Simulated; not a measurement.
AlCo: geometry relaxation (part 1 of 2)

System: AlCo (P6₃/mmc, 4 atoms in the cell).
Method: DFT, PBE, PAW with the program's default frozen-core files, scalar-relativistic, no spin polarisation.

Its volume is 0.64 times that of the source entry. It belongs to a series of runs on one base structure; here: shape and atoms relaxed at 0.64 of the volume.

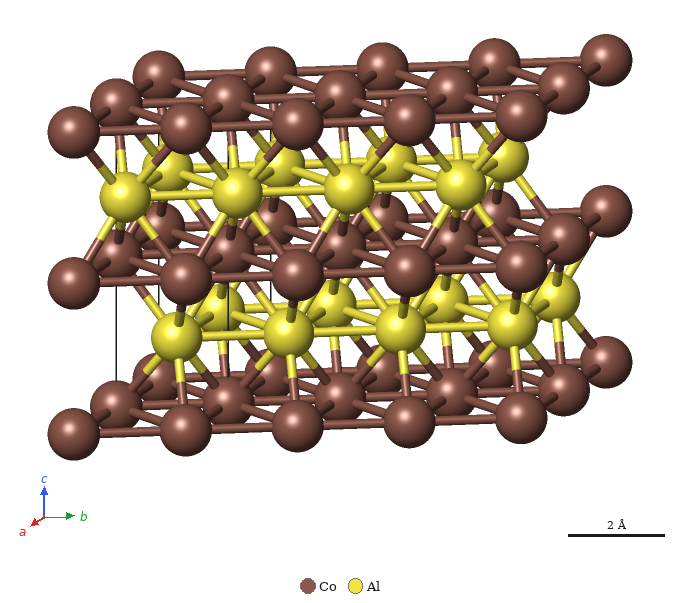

*The starting structure (ball-and-stick view of the cell of the calculation, repeated 2 × 4 × 1, seen slightly off an axis).*

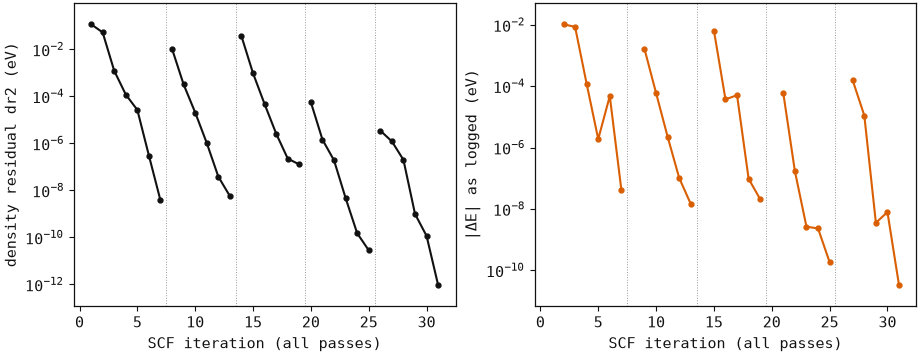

*Convergence of the self-consistent field: density residual dr2 and size of the energy change against the SCF iteration. The dotted lines part the SCF passes of the relaxation: geometry steps, rejected trials and re-solves on a re-selected basis.*

The 5 passes take 6 to 7 iterations each, 31 in all.

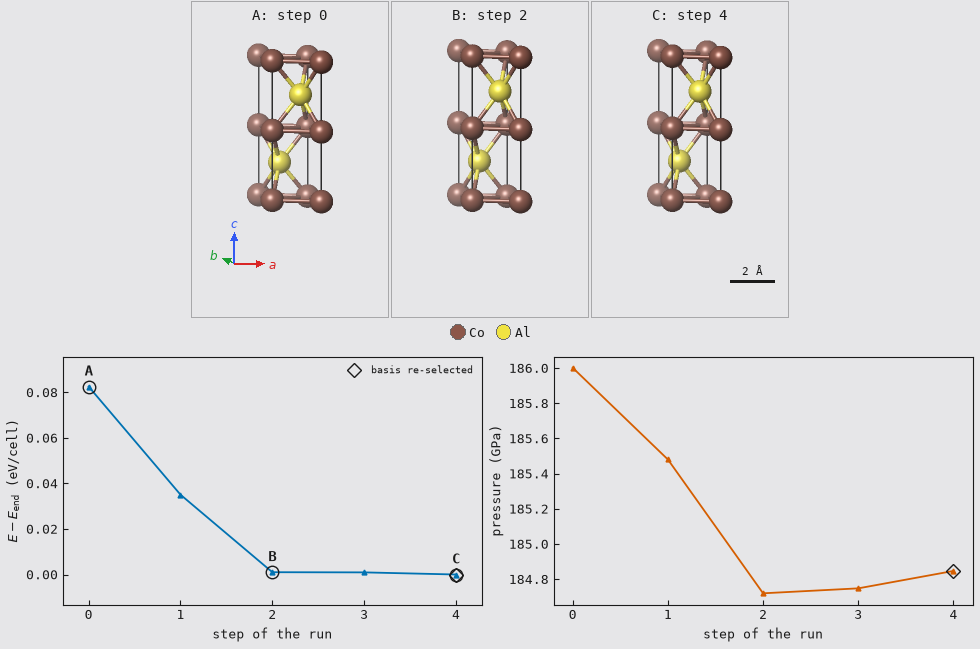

*Frames of the relaxation (ball-and-stick view of the cell of the calculation, seen slightly off an axis) above the curves, on which the letters mark them (the first geometry is step 0 here and step 1 in the log).*

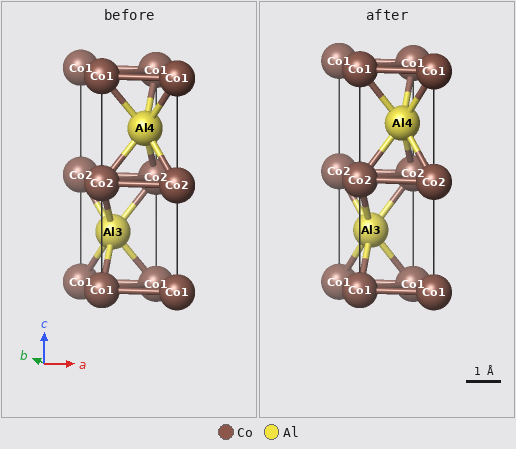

*Before (left) and after (right) the relaxation, at one scale (ball-and-stick view of the cell of the calculation, seen slightly off an axis).*

Over 3 geometry steps the energy falls by 81.6 meV per cell of the calculation. All forces vanish by symmetry, so only the cell relaxes. Pressure: 186.00 GPa at the start and 184.85 GPa at the end. No atom moves by more than 0.005 Å relative to the cell. The drawn cell changes at constant volume: a = b 2.352 → 2.315 Å (−1.6 %), c 6.526 → 6.739 Å (+3.3 %). Among the contacts that change: Co1–Co1 2.352 → 2.315 Å, Al3–Al3 2.352 → 2.315 Å, Co1–Al3 2.123 → 2.150 Å. The space group stays P6_3/mmc (No. 194). A last SCF at the same geometry on a re-selected plane-wave basis shifts the energy by −0.9 meV per cell of the calculation. (Atoms are counted from 1 in the order of the input.)

The input and output of the run follow.

### Input file
```yaml
crystal:
  lattice:
    - [2.3521405201, 0.0, 0.0]
    - [-1.17607026, 2.0370134437, 0.0]
    - [0.0, 0.0, 6.5263706188]
  atoms:
    - { symbol: Co, position: [0.0, 0.0, 0.0] }
    - { symbol: Co, position: [0.0, 0.0, 0.5] }
    - { symbol: Al, position: [0.3333333333, 0.6666666667, 0.25] }
    - { symbol: Al, position: [0.6666666667, 0.3333333333, 0.75] }
kpoints:
  mp_grid: { grid: [10, 10, 6] }
scf:
  occupations: { method: fermi_dirac, width: 0.05 }
hamiltonian:
  xc: pbe
  pseudopotentials: { kind: paw }
output:
  forces: true
  stress: true
relax:
  f_tol: 0.005
  max_steps: 30
  cell: { stress_tol: 0.29, fix: [volume] }
```

Launch command:
```bash
dft run input.yaml --threads 1 --pin off --max-ram 3072MiB --backend cpu --events-out ev --progress --plain --runs-dir out
```

### The program's output
```
Engine: dft, x86_64-unknown-linux-gnu
Pseudopotentials: kind: paw
Pseudopotential: Co, paw, valence charge 17, recommended cutoff 420 eV (normal), Co.paw
Pseudopotential: Al, paw, valence charge 3, recommended cutoff 420 eV (normal), Al.paw
Functional definition: PBE
  parameter kappa = 0.804
  parameter beta = 0.06672455060314922
  exchange = pbe_x(kappa = kappa, mu = beta*pi^2/3)
  correlation = pbe_c(beta = beta)
Crystal: 4 atoms, lattice volume = 31.270 Å³
Basis set: ecut = 420 eV, 585 PW (Γ), exchange–correlation on 32×32×90 points (8 copies of the dense FFT grid, shifted against one another)
Bands: 24, of which v1, the nominal top of the filled ones, is band 20 counted from 1 (19 counted from 0)
Symmetry: 24 space group operations
Space group: P63/mmc (ITA 194), of the structure as read, at distance tolerance 3.2e-5 Å
k-points: 56 of 600
Non-local potential: Co, projectors of the file, l = 0: 3, l = 1: 2, l = 2: 3, l = 3: 1
Non-local potential: Al, projectors of the file, l = 0: 2, l = 1: 2, l = 2: 1
PAW form: soft (Blöchl's): semilocal exchange-correlation on the pseudo side does not see the compensation charge
PAW one-centre angular grid: Co, 590 points (default); XC on 64 Gauss nodes
PAW one-centre angular grid: Al, 110 points (default); XC on 64 Gauss nodes
Initial density: superposition of atomic densities (neutral atoms: chi_scale 0, normalization atom), corrected by the library's trained network
Initial wavefunctions: pseudopotential atomic-orbital guess
Functional: x = pbe(κ = 0.804, μ = 0.2195149727645171), c = pbe(β = 0.06672455060314922)
SCF iter   1: F=—  HF=-11321.647710 eV  |F-HF|=—  |Δ(HF+E_count)|=         —  Δρ=2.24e-2  dr2=1.17e-1  ethr=1.77e-3  ⟨swp⟩=7.2  Hψ=6836  notcnv=0
preconditioner: auto → none  [metal: Δε(μ)=0.074 eV  Ē_g=7.932 eV  σ=0.050 eV  W_gap=0.35  n_scr=4 (ndim 8)  ℏωp=32.5 eV  f_vac=0.000  D(μ)=2.05/eV (n_scr^D=24)  sad-step TF]
SCF iter   2: F=—  HF=-11321.637219 eV  |F-HF|=—  |Δ(HF+E_count)|=   1.05e-2  Δρ=1.40e-2  dr2=5.30e-2  ethr=2.93e-4  ⟨swp⟩=2.0  Hψ=1974  notcnv=0
SCF iter   3: F=—  HF=-11321.628571 eV  |F-HF|=—  |Δ(HF+E_count)|=   8.65e-3  Δρ=2.65e-3  dr2=1.23e-3  ethr=1.32e-4  ⟨swp⟩=2.2  Hψ=1793  notcnv=0
SCF iter   4: F=—  HF=-11321.628451 eV  |F-HF|=—  |Δ(HF+E_count)|=   1.20e-4  Δρ=1.02e-3  dr2=1.20e-4  ethr=3.07e-6  ⟨swp⟩=2.8  Hψ=2509  notcnv=0
SCF iter   5: F=—  HF=-11321.628453 eV  |F-HF|=—  |Δ(HF+E_count)|=   1.89e-6  Δρ=3.96e-4  dr2=2.65e-5  ethr=2.99e-7  ⟨swp⟩=2.2  Hψ=2006  notcnv=0
SCF iter   6: F=—  HF=-11321.628405 eV  |F-HF|=—  |Δ(HF+E_count)|=   4.79e-5  Δρ=4.50e-5  dr2=3.03e-7  ethr=6.62e-8  ⟨swp⟩=2.2  Hψ=2370  notcnv=0
SCF iter   7: F=-11321.628405 eV  HF=-11321.628405 eV  |F-HF|=1.53e-9  |Δ(HF+E_count)|=   4.20e-8  Δρ=5.72e-6  dr2=3.73e-9  ethr=2.50e-10  ⟨swp⟩=4.8  Hψ=5291  notcnv=0
SCF 1 converged in 7 iterations: F = -11321.628405 eV  dr2 = 3.73e-9
  greatest PAW one-centre occupation: 1.001 electrons in one spin orbital (limit 2), on the Co atom at site 1 (counted from 0), in its partial waves of l = 1
relax step   1: F+E_penalty+E_count = -11321.62840465 eV  Δ(F+E_penalty+E_count) = +0.000e0 eV  max|allowed force component| = 1.966e-17 eV/Å  Δτ_max = 0.0000 Å  P = +186.002 GPa  Ω = 31.270 Å³  fix = [volume]  reactions: volume +186.002 GPa  (7 SCF iters, dr2 threshold 1.00e-7 eV, accepted)
Basis set: ecut = 420 eV, 587 PW (Γ), exchange–correlation on 32×32×90 points (8 copies of the dense FFT grid, shifted against one another)
Initial density: handed on by an earlier stage of this run
Initial wavefunctions: those handed on with the density
iter 1 solved again at ethr=2.68e-5 eV; its pass at ethr=3.10e-3 eV (dr2=1.07e-2 eV) is discarded
SCF iter   1: F=—  HF=-11321.677587 eV  |F-HF|=—  |Δ(HF+E_count)|=         —  Δρ=6.99e-3  dr2=1.05e-2  ethr=2.68e-5  ⟨swp⟩=1.1  Hψ=7273  notcnv=0
preconditioner: auto → none  [metal: Δε(μ)=0.047 eV  Ē_g=7.826 eV  σ=0.050 eV  W_gap=0.23  n_scr=4 (ndim 8)  ℏωp=32.5 eV  f_vac=0.000  D(μ)=3.04/eV (n_scr^D=38)]
SCF iter   2: F=—  HF=-11321.675947 eV  |F-HF|=—  |Δ(HF+E_count)|=   1.64e-3  Δρ=1.05e-3  dr2=3.22e-4  ethr=2.62e-5  ⟨swp⟩=1.2  Hψ=1381  notcnv=0
SCF iter   3: F=—  HF=-11321.675886 eV  |F-HF|=—  |Δ(HF+E_count)|=   6.03e-5  Δρ=3.16e-4  dr2=2.06e-5  ethr=8.06e-7  ⟨swp⟩=1.8  Hψ=1629  notcnv=0
SCF iter   4: F=—  HF=-11321.675889 eV  |F-HF|=—  |Δ(HF+E_count)|=   2.25e-6  Δρ=7.70e-5  dr2=1.04e-6  ethr=5.14e-8  ⟨swp⟩=2.5  Hψ=2284  notcnv=0
iter 5 did not close the SCF: its close was put off for the readings that it lacked (scf_convergence_deferred on its scf_iter line)
SCF iter   5: F=-11321.675889 eV  HF=-11321.675889 eV  |F-HF|=5.27e-8  |Δ(HF+E_count)|=   1.02e-7  Δρ=1.58e-5  dr2=3.85e-8  ethr=2.59e-9  ⟨swp⟩=2.0  Hψ=1832  notcnv=0
SCF iter   6: F=-11321.675889 eV  HF=-11321.675889 eV  |F-HF|=5.62e-9  |Δ(HF+E_count)|=   1.45e-8  Δρ=5.73e-6  dr2=5.72e-9  ethr=9.62e-11  ⟨swp⟩=2.4  Hψ=4992  notcnv=0
SCF 2 converged in 6 iterations: F = -11321.675889 eV  dr2 = 5.72e-9
relax step   2: F+E_penalty+E_count = -11321.67588862 eV  Δ(F+E_penalty+E_count) = -4.748e-2 eV  max|allowed force component| = 4.626e-18 eV/Å  Δτ_max = 0.0000 Å  P = +185.481 GPa  Ω = 31.270 Å³  energy of the carried Pulay correction = -8.389e-5 eV  fix = [volume]  reactions: volume +185.481 GPa  (6 SCF iters, dr2 threshold 4.00e-7 eV, accepted)
Basis set: ecut = 420 eV, 599 PW (Γ), exchange–correlation on 32×32×90 points (8 copies of the dense FFT grid, shifted against one another)
iter 1 solved again at ethr=9.40e-5 eV; its pass at ethr=3.10e-3 eV (dr2=3.76e-2 eV) is discarded
SCF iter   1: F=—  HF=-11321.716615 eV  |F-HF|=—  |Δ(HF+E_count)|=         —  Δρ=1.32e-2  dr2=3.64e-2  ethr=9.40e-5  ⟨swp⟩=1.3  Hψ=7434  notcnv=0
preconditioner: auto → none  [metal: Δε(μ)=0.044 eV  Ē_g=7.704 eV  σ=0.050 eV  W_gap=0.21  n_scr=6 (ndim 8)  ℏωp=32.5 eV  f_vac=0.000  D(μ)=2.45/eV (n_scr^D=38)]
SCF iter   2: F=—  HF=-11321.710032 eV  |F-HF|=—  |Δ(HF+E_count)|=   6.58e-3  Δρ=1.79e-3  dr2=9.63e-4  ethr=9.09e-5  ⟨swp⟩=2.0  Hψ=1553  notcnv=0
SCF iter   3: F=—  HF=-11321.709994 eV  |F-HF|=—  |Δ(HF+E_count)|=   3.72e-5  Δρ=5.42e-4  dr2=4.69e-5  ethr=2.41e-6  ⟨swp⟩=2.0  Hψ=1780  notcnv=0
SCF iter   4: F=—  HF=-11321.709943 eV  |F-HF|=—  |Δ(HF+E_count)|=   5.13e-5  Δρ=1.05e-4  dr2=2.60e-6  ethr=1.17e-7  ⟨swp⟩=2.3  Hψ=2348  notcnv=0
iter 5 did not close the SCF: its close was put off for the readings that it lacked (scf_convergence_deferred on its scf_iter line)
SCF iter   5: F=-11321.709943 eV  HF=-11321.709943 eV  |F-HF|=6.72e-8  |Δ(HF+E_count)|=   9.63e-8  Δρ=3.84e-5  dr2=2.26e-7  ethr=6.50e-9  ⟨swp⟩=2.5  Hψ=2111  notcnv=0
SCF iter   6: F=-11321.709943 eV  HF=-11321.709943 eV  |F-HF|=1.04e-7  |Δ(HF+E_count)|=   2.07e-8  Δρ=2.78e-5  dr2=1.27e-7  ethr=5.66e-10  ⟨swp⟩=3.0  Hψ=5659  notcnv=0
SCF 3 converged in 6 iterations: F = -11321.709943 eV  dr2 = 1.27e-7
```

Timing: the run behind this (4 atoms in its input) needed 9 s of wall time on one thread of Intel Xeon Platinum 8488C (Sapphire Rapids), with a peak memory of 0.39 GiB. The host was shared with other jobs. The program was a development build.
